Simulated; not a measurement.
**Mn₃B₄: density, localisation and related maps**

Input

```
crystal:
  lattice:
    - [1.4838618678, 0.8567080488, 7.5861785073]
    - [-1.4838618678, 0.8567080488, 7.5861785073]
    - [0.0, -1.7134160977, 7.5861785073]
  atoms:
    - { symbol: Mn, position: [0.1211748332, 0.1211748332, 0.1211748332], spin: 1.45 }
    - { symbol: Mn, position: [0.0, 0.0, 0.0], spin: 1.87 }
    - { symbol: Mn, position: [0.8788251668, 0.8788251668, 0.8788251668], spin: 1.45 }
    - { symbol: B, position: [0.3984988785, 0.3984988785, 0.3984988785] }
    - { symbol: B, position: [0.7323856497, 0.7323856497, 0.7323856497] }
    - { symbol: B, position: [0.6015011215, 0.6015011215, 0.6015011215] }
    - { symbol: B, position: [0.2676143503, 0.2676143503, 0.2676143503] }
basis:
  ecutwfc: 420
kpoints:
  mp_grid: { grid: [12, 12, 12] }
hamiltonian:
  xc: pbe
scf:
  occupations: { method: gaussian, width: 0.1 }
output:
  forces: true
  stress: true
  eigenvalues: true
  populations: true
  write_density: true
  write_potential: true
  elf: true
  volumetric_format: npy
magnetization:
  spin_polarized: true
relax:
  adjacent_minimum: "off"
  f_tol: 0.01
  max_steps: 80
  cell: { stress_tol: 0.05 }
```

Command:

```sh
dft run input.yaml --threads 1 --pin off --max-ram 2560MiB --backend cpu --events-out ev --progress --plain --runs-dir out
```

Below, planes, directions and counts refer to the conventional cell (a = 2.97 Å, b = 2.97 Å, c = 22.80 Å, α = 90.00°, β = 90.00°, γ = 120.00°).

The fields are those of the run's last geometry, not of the input's.

Space group R-3m; a generated structure, not necessarily the stable one; the SCF solution may not be the lowest one; the program warned that another magnetic order may lie lower; spin-polarised.

All numbers below come from DFT PBE, scalar-relativistic, plane waves, PAW.

The density is the valence pseudo-density of a PAW calculation; it isn't the true density close to the nuclei.

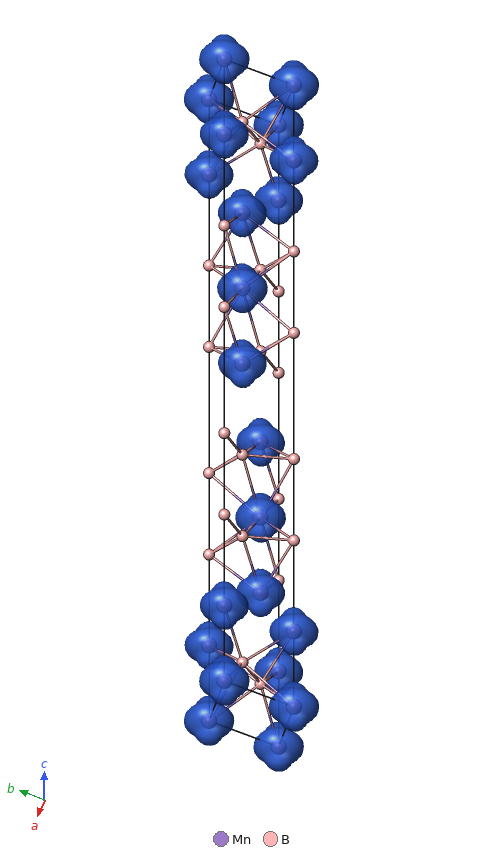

Figure 1. Isosurfaces of the spin density (up minus down) at +0.2 (blue) and −0.2 e/Å³ (red), seen at an oblique angle. Sticks mark near contacts.

Question: Which atoms carry the moments, and with what signs?

Answer: The largest spin moments sit on Mn: +1.7 μB (×3) and +1.4 μB (×6) in one cell of 21 atoms: parallel moments (a ferromagnetic arrangement) in this solution. The cell of the calculation (7 atoms) carries 4.5 μB of net spin moment. Only one sign reaches the isovalue.

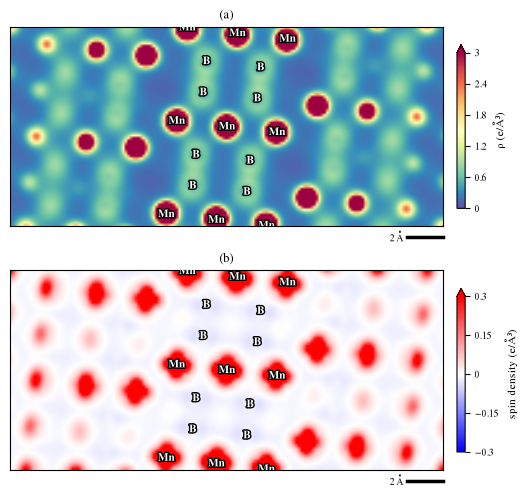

Figure 2. (a) valence electron density; (b) spin density on the (111) plane of the conventional cell.

Question: Describe what can be read from this map.

Answer:
- Atoms in the plane: Mn and B.
- Atoms just off the plane (Mn, 0.3 Å away and B, 0.4 Å away) can leave unmarked features too.
- B–B (1.71 Å): the density is about 0.84 e/Å³ at the midpoint.
- Mn–B (2.14 Å): ρ at the midpoint is about 0.53 e/Å³.
- Mn–B (2.27 Å): ρ at the midpoint is about 0.42 e/Å³.
- Between the atoms the lowest density in this plane is 0.13 e/Å³.

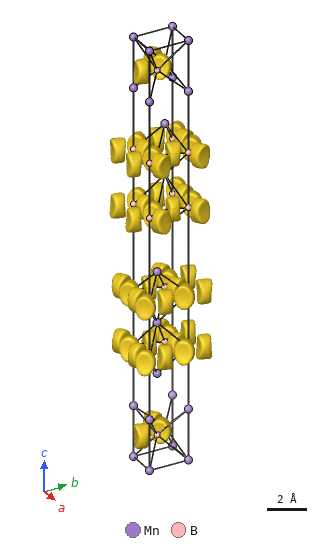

Figure 3. Isosurface of the ELF at 0.65 (yellow), seen slightly off an axis. Only the valence region is drawn (cores and ρ < 0.01 e/Å³ removed). Sticks mark near contacts.

Question: Describe the localisation domains.

Answer: The surface consists of 18 regions between bonded B–B atoms, counted in one cell of 21 atoms. Any copies at cell faces, edges or corners count once.


B–B (1.71 Å): the ELF peaks at about 0.80 between the atoms. Mn–B (2.13 Å): the ELF peaks at about 0.60 in the valence shell of B, 0.7 Å from its nucleus, and is about 0.30 at the midpoint.

Time and hardware: the PBE cell relaxation behind this (7 atoms in its input) took 2.4 min of wall time on one thread of Intel Xeon Gold 6455B (Sapphire Rapids), with a peak memory of 0.89 GiB. The host was shared, so the time is rough. The program was a development build.
